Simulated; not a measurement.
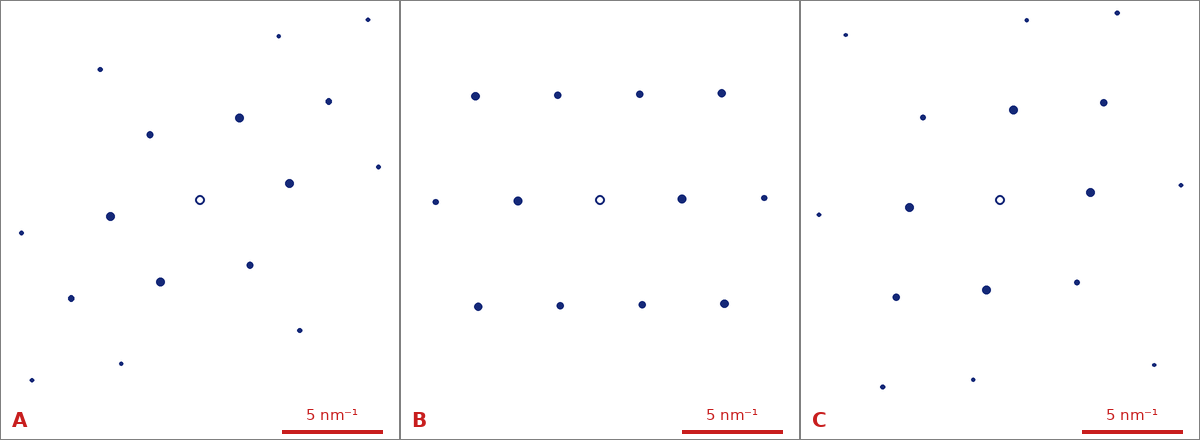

Computed electron diffraction patterns, 300 kV, single scattering only, B = 0.5 Å².

All three come from Nb, space group P6_3/mmc (No. 194), a = 2.81 Å, c = 5.16 Å (hexagonal axes). Structure: the input geometry of an electronic-structure calculation (not necessarily at equilibrium); the starting structure was generated, so it need not be a known form of this composition.

> Assign the zone axes [101], [201], [211] to A, B and C.

A is [101]: centred rectangular net of 0 1 0 at d = 2.43 Å and 1 0 -1 at d = 2.20 Å, at 63.1°. B is [201]: centred rectangular net of 0 1 0 at d = 2.43 Å and 1 0 -2 at d = 1.77 Å, at 68.7°. C is [211]: centred rectangular net of 0 1 -1 at d = 2.20 Å and -1 1 1 at d = 2.20 Å, at 76.9°.

The run behind this (2 atoms in its input) took 3.3 s of wall time on 2 threads (processor not recorded). The program was a development build.
